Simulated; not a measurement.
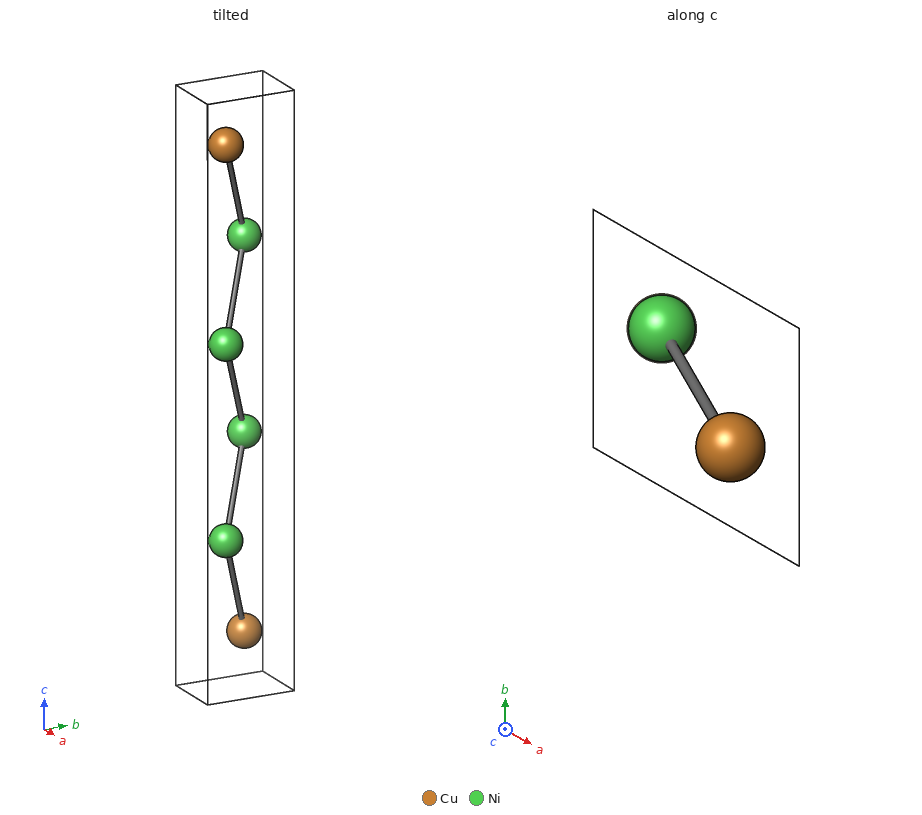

Ball-and-stick drawing of the structure, looking slightly off an axis and along the c axis. The conventional unit cell is drawn as a box. Cell: a = 2.50 Å, b = 2.50 Å, c = 12.41 Å, α = 90.00°, β = 90.00°, γ = 120.00°.

The structure comes from a structure type filled with these elements by a generator (whether the compound takes this form wasn't checked). Earlier steps of the study, as a rule a relaxation of our own, may have changed the cell and positions, so they can lie some per cent off the listed ones. It was run through an electronic-structure code as a DFT input.

> What structure is drawn here?

The stoichiometry is CuNi2. It belongs to space group P-3m1 (No. 164) and has a primitive hexagonal lattice. Counting shared atoms by their share gives 2 Cu, 4 Ni, or 6 atoms. The Cu atoms are each bonded to nine Cu and three Ni in an anticuboctahedral arrangement (about 2.5 to 2.6 Å to Cu, 2.5 Å to Ni). Ni takes two kinds of site: 2d with nine Ni and three Cu in an anticuboctahedral arrangement (about 2.5 Å to Ni, 2.5 Å to Cu); 2d with twelve Ni in an anticuboctahedral arrangement at about 2.5 Å. The bonds build a three-dimensional framework.

Setup: unnamed code, DFT PBEsol, scalar-relativistic, plane waves, PAW; plane waves up to 420 eV, k-grid 18×18×4, Gaussian smearing of 0.1 eV, collinear spins.

> Which atoms carry magnetic moments in this run, and how do they order?

The state reached is ferromagnetic. Sizes: Ni 0.5 to 0.7 μB; net moment 2.1 μB in the run's cell of 6 atoms.

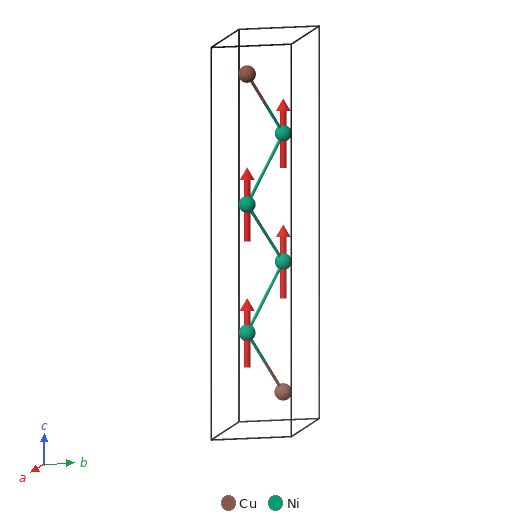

Site moments above 0.25 μB as arrows, small induced ones on non-metal atoms left out (red along the largest or up, blue against, purple across). The run's cell of 6 atoms is drawn.

> Metal or not?

No gap: in this calculation bands cross the Fermi level.

> Give the Bader charge of each element.

Cu +0.02 e; Ni -0.02 to +0.01 e.

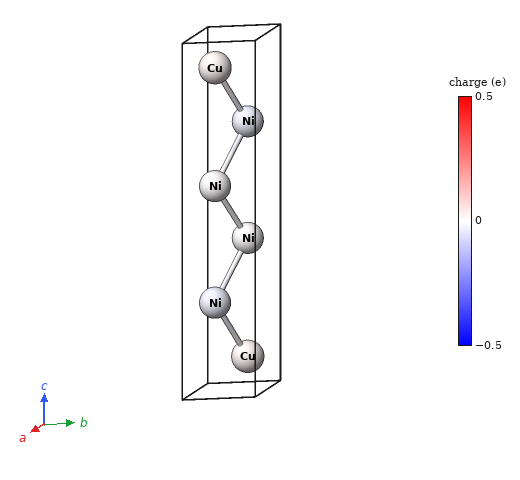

The atoms coloured by those charges. The run's cell of 6 atoms is drawn.

> Does the calculation find this structure at rest?

No. The largest force is 0.04 eV/Å, on Ni. The pressure is -9.2 GPa, so the cell would contract.

Cost: the PBEsol single point behind this (6 atoms in its input) took 12 min of wall time on one thread of Intel Xeon at 2.5 GHz (Skylake/Cascade Lake), with a peak memory of 1.1 GiB. Command: `dft run input.yaml --threads 1 --pin off --max-ram 2560MiB --backend cpu --events-out ev --progress --plain --runs-dir out`. The host was shared, so the time is rough. The program was a development build.
